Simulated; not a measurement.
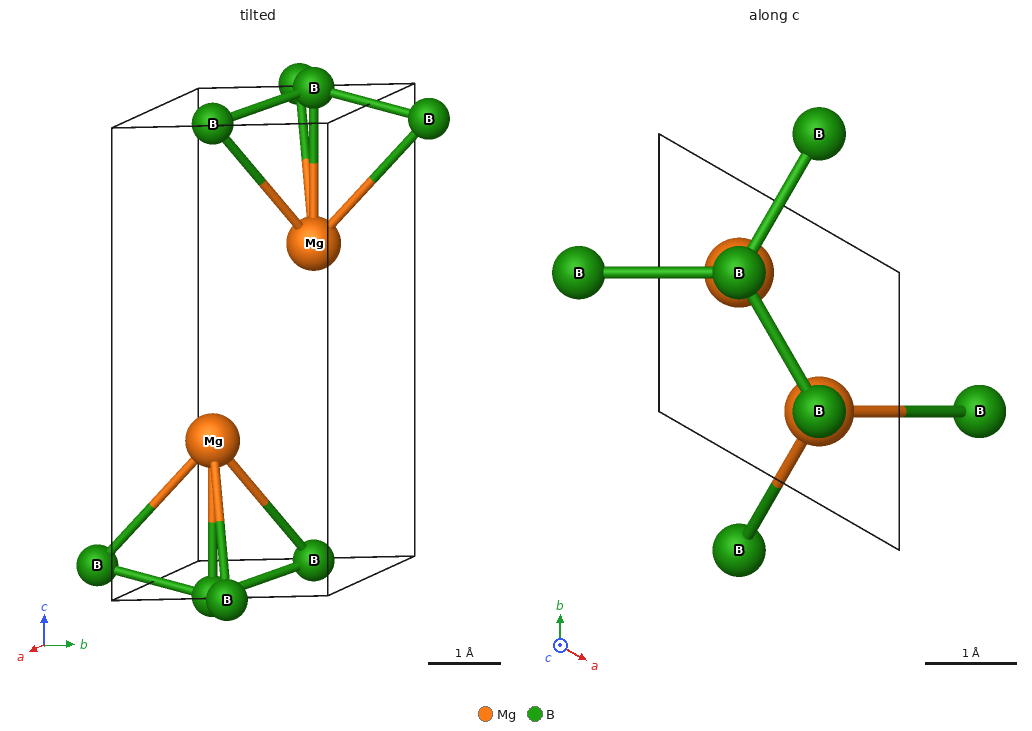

The image is a ball-and-stick drawing of a crystal, viewed slightly off an axis and along the c axis. The edges of the conventional unit cell are marked. Some neighbours outside the box are added. Cell: a = 3.06 Å, b = 3.06 Å, c = 6.78 Å, α = 90.00°, β = 90.00°, γ = 120.00°.

The starting point was a structure type filled with these elements by a generator (whether the compound takes this form wasn't checked). Earlier steps of the study, as a rule a relaxation of our own, may have changed the cell and positions, so they can lie some per cent off the listed ones. It was the input of a calculation with the program.

Q: Describe the arrangement of the atoms.

A: It has the composition MgB. It is primitive hexagonal, space group P-3m1 (No. 164). The cell comprises 2 formula units: 2 Mg, 2 B. Each Mg has four B at about 2.2 to 2.6 Å. About every B there are four Mg and three B (about 2.2 to 2.6 Å to Mg, 1.8 Å to B). The contacts within bonding distance build MgB layers parallel to (001).

Setup: unnamed code, DFT PBE, scalar-relativistic, plane waves, PAW; plane waves up to 420 eV, k-point mesh 18×18×8, Gaussian smearing of 0.1 eV, no spin polarisation.

Q: Metal or not?

A: No gap: in this calculation bands cross the Fermi level.

Q: Estimate the Bader charges.

A: Mg +1.01 e; B -1.01 e.

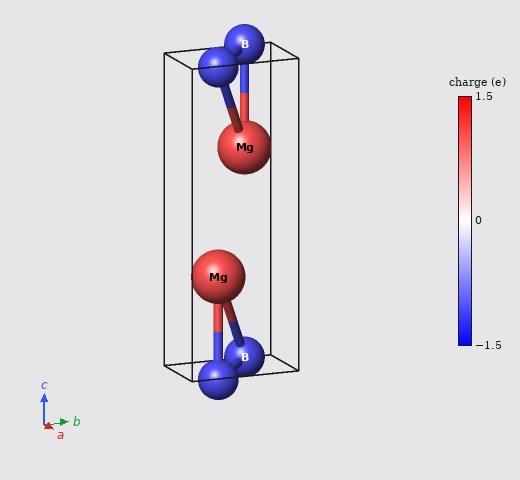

The atoms coloured by those charges. The run's cell of 4 atoms is drawn.

Q: Does this geometry sit at a stationary point of the energy?

A: Yes. The largest force is 0.01 eV/Å. The pressure is 0.0 GPa, close to zero.

The PBE single point behind this (4 atoms in its input) took 95 s of wall time on one thread of Intel Xeon at 2.7 GHz, with a peak memory of 0.64 GiB. The command was `dft run input.yaml --threads 1 --pin off --max-ram 2560MiB --backend cpu --events-out ev --progress --plain --runs-dir out`. The host was shared with other jobs. The program was a development build.
